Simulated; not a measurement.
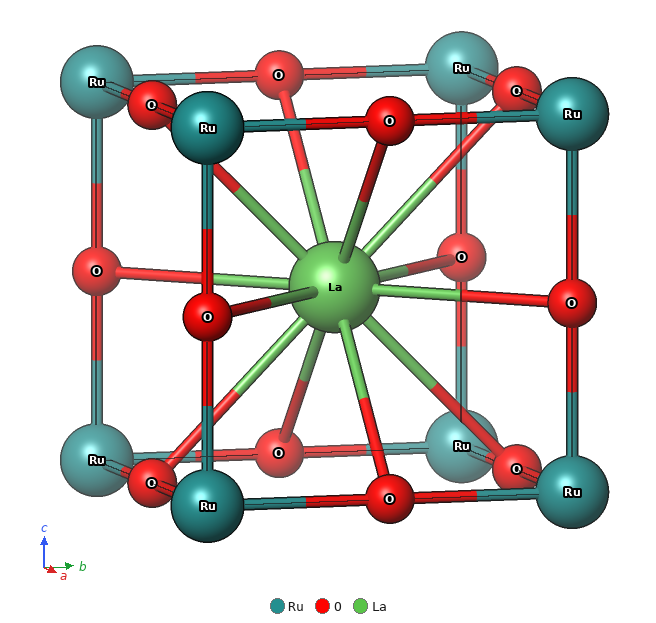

The structure above is drawn in ball-and-stick style and viewed slightly off an axis. The lines enclose the conventional unit cell; boundary atoms appear with their images. Cell: a = 4.04 Å, b = 4.04 Å, c = 4.04 Å, α = 90.00°, β = 90.00°, γ = 90.00°.

The geometry is that of a generated cell, made by putting these elements into a known structure type (the compound may or may not exist in this form), without relaxation. It was the input of a calculation with the program.

**State composition, symmetry and coordination.**

Its composition is LaRuO3. Space group Pm-3m (No. 221), lattice primitive cubic. Its structure type: cubic perovskite. In the cell are 1 La, 1 Ru, 3 O, which makes 1 formula unit. About every Ru there are six O in an octahedral arrangement at about 2.0 Å. O bonds to four La and two Ru in a distorted octahedral arrangement (about 2.9 Å to La, 2.0 Å to Ru). The La atoms are each bonded to twelve O in a cuboctahedral arrangement at about 2.9 Å. The bonds build a three-dimensional framework.

Electronic-structure method: unnamed code, DFT, PAW plane waves, r2SCAN+U, spin-orbit. Parameters: a basis cut at 500 eV, 6×6×6 k-mesh, Fermi-Dirac smearing of 0.1 eV, U_eff = 1.17 eV on Ru d, no moments seeded, so the run stays non-magnetic, spinor wavefunctions.

**What is the band gap, if any?**

No gap: in this calculation bands cross the Fermi level.

**Give the Bader charge of each element.**

La +2.16 e; Ru +1.54 e; O -1.23 e.

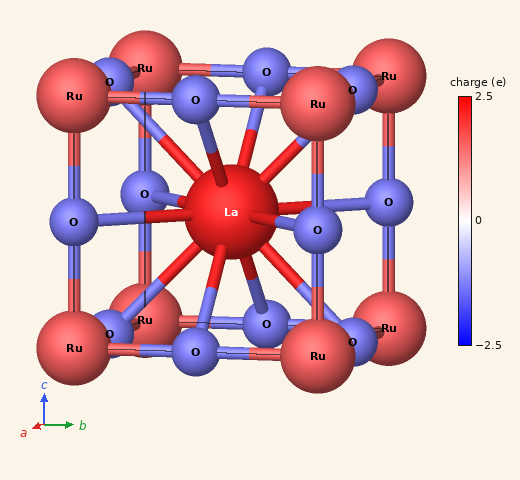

The atoms coloured by those charges. The run's cell of 5 atoms is drawn.

**Does this geometry sit at a stationary point of the energy?**

No. All forces vanish to within 0.01 eV/Å. The pressure is -11.1 GPa, so the cell would contract.

Timing: the run behind this (5 atoms in its input) took 89 s of wall time on 2 threads (processor not recorded). The program was a development build.
